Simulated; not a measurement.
AlIn$_{2}$Sb$_{3}$

```cif
data_structure
_symmetry_space_group_name_H-M 'P 1'
_symmetry_Int_Tables_number 1
_cell_length_a 4.5439
_cell_length_b 13.6187
_cell_length_c 6.4234
_cell_angle_alpha 90.000
_cell_angle_beta 90.000
_cell_angle_gamma 90.000
_cell_volume 397.49
loop_
_atom_site_label
_atom_site_type_symbol
_atom_site_fract_x
_atom_site_fract_y
_atom_site_fract_z
_atom_site_occupancy
Al1 Al 0.50000 0.50000 0.49977 1
Al2 Al 0.00000 0.00000 0.99977 1
Sb1 Sb 0.00000 0.50000 0.27103 1
Sb2 Sb 0.50000 0.00000 0.77103 1
In1 In 0.00000 0.66470 0.00026 1
In2 In 0.50000 0.16470 0.50026 1
Sb3 Sb 0.00000 0.16030 0.23934 1
Sb4 Sb 0.50000 0.66030 0.73934 1
In3 In 0.00000 0.33530 0.00026 1
In4 In 0.50000 0.83530 0.50026 1
Sb5 Sb 0.00000 0.83970 0.23934 1
Sb6 Sb 0.50000 0.33970 0.73934 1
```

Space group Imm2; started from the ordered alloy on zincblende lattice prototype, which need not be the ambient phase.

Method: DFT, PBE with spin-orbit coupling, plane waves, PAW.

Core electrons are frozen (PAW), and the valence fields are smoothed inside the atomic spheres.

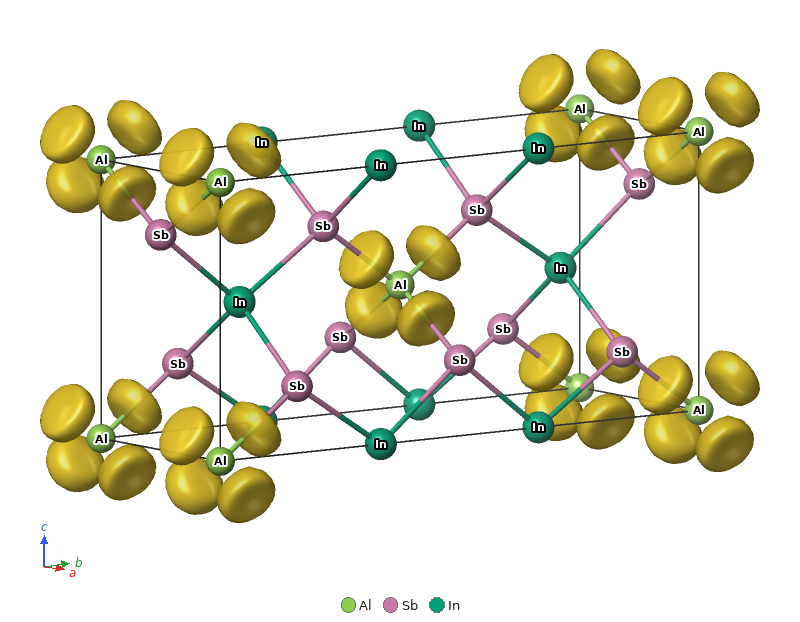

Figure 1. Isosurface of the ELF at 0.75 (yellow), seen at an oblique angle. Only the valence region is drawn (cores and ρ < 0.01 e/Å³ removed). Sticks mark near contacts.

**Where are the electrons localised?**

At this value the surface marks out eight regions between bonded Al–Sb atoms (shared pairs), counted in one cell of 12 atoms. Regions shared between cells count once.


Al–Sb (2.67 Å): the ELF is about 0.85 at the midpoint. In–Sb (2.82 Å): the ELF peaks at about 0.65 between the atoms.

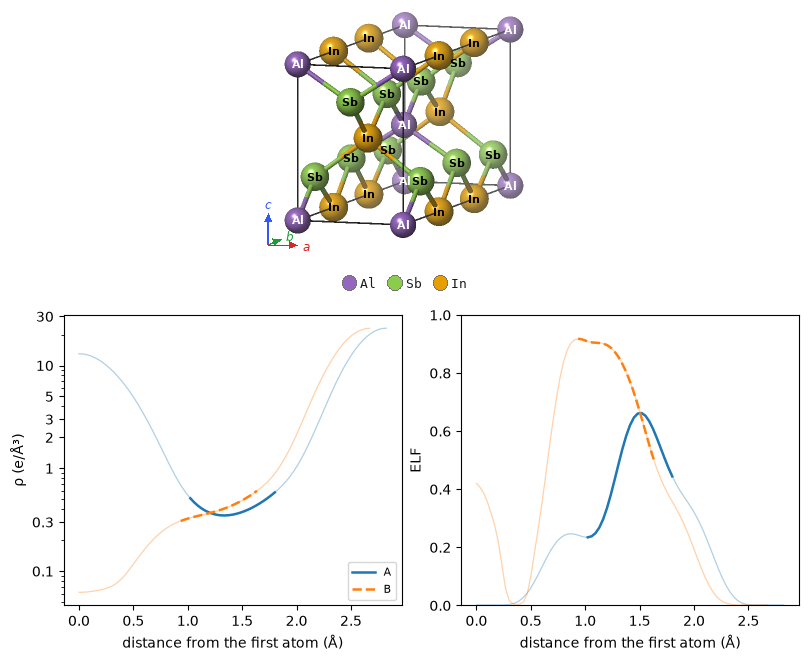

Figure 2. Valence charge density (pseudo) and ELF along straight lines between neighbouring atoms. Thin, pale parts lie inside the atomic spheres. The structure is drawn too.

**Which curve belongs to which contact (Al–Sb and In–Sb)? The first atom named is at distance zero.**

Curve A: In–Sb (2.82 Å): ρ is about 0.35 e/Å³ halfway; the ELF peaks at about 0.65 between the atoms. Curve B: Al–Sb (2.67 Å): the density is about 0.41 e/Å³ at the midpoint; the ELF is about 0.85 at the midpoint.

Time and hardware: the run behind this (6 atoms in its input) took 3.5 min (wall time) on 4 threads of Arm Neoverse V1, with a peak memory of 3.2 GiB. The command was `dft run input.yaml --threads 4 --pin off --max-ram 6451MiB --backend cpu --events-out ev --progress --plain --runs-dir out`. The host was shared with other jobs. The program was a development build.
